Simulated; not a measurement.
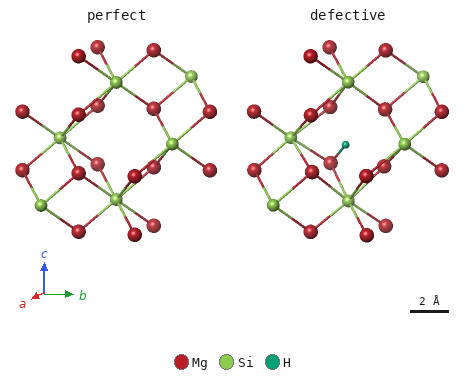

Left: perfect Mg₂Si. Right: the same region with one point defect, after relaxing the atoms in a supercell of 96 sites. The picture is a ball-and-stick view of the atoms within 6.0 Å of one point, in a slice 4.2 Å thick across the line of sight, seen slightly off an axis.

These are results of DFT, PBEsol, PAW, plane waves, not measurements. (plane-wave cutoff 420 eV; k-point mesh 1 × 1 × 1; mesh shifted by (0.25, 0.25, 0.25); collinear spin) Fermi-Dirac smearing of 0.01 eV. The axes drawn are those of the host's conventional cell.

Q: What kind of defect was made?

A: An extra hydrogen atom is put between the host's atoms (an interstitial).

The charge state of the cell is 0.

Q: How does the lattice respond?

A: The H atom starts at a place that has, in the undisturbed host, about 4 Mg at 2.37 Å, 1 Si at 2.37 Å around it and ends with 4 Mg at 2.19 to 2.57 Å. Of the host's atoms, a magnesium atom moves furthest from its site, by 0.15 Å. The H atom itself moves about 0.62 Å from where it was put, the exact value depending on how a shift of the host is counted. The cell's net moment is 0.09 μB.

Run time: the PBEsol relaxation behind this (97 atoms in its input) took 11 s (wall time) on one NVIDIA GB200 GPU, with 8 threads of Arm Neoverse V2. Command: `dft run in.yaml --threads 8 --pin off --max-ram 118750MiB --runs-dir r --events-out ev --progress --plain --backend cuda --devices 0, --max-vram 170GiB`. The machine was shared, and the program was a development build.
